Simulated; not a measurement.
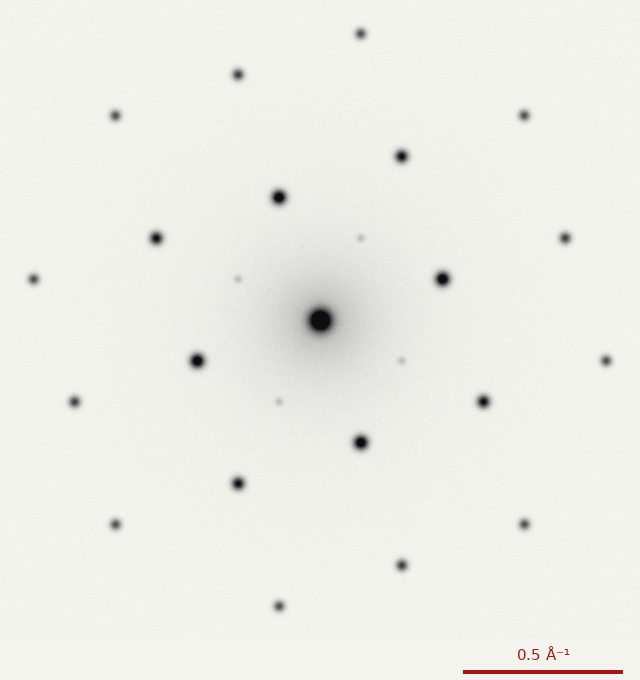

The pattern is a kinematic simulation for 80 kV electrons (no multiple scattering; isotropic B = 1 Å²).

Question: What net do the spots form, and what spacings does it show?

Answer: The spots form a square net with both shortest vectors at d = 3.46 Å, 90.0° apart.

Question: What is the point symmetry of the pattern, intensities included?

Answer: 4mm. A fourfold pattern needs a tetragonal or cubic crystal seen along a 4 or -4 axis.

Question: What was simulated?

Answer: This cannot be fixed from one zone alone; the pattern is [001] of GdBi, space group F-43m (No. 216), a = 6.921 Å. The net vectors are 2 0 0 (weak) and 0 2 0 (weak). Structure: the input geometry of an electronic-structure calculation (not necessarily at equilibrium); the starting structure was generated, so it need not be a known form of this composition.

Time and hardware: the run behind this (2 atoms in its input, 3 SCF iterations) needed 4.4 s of wall time on 4 threads (processor not recorded). The program was a development build.
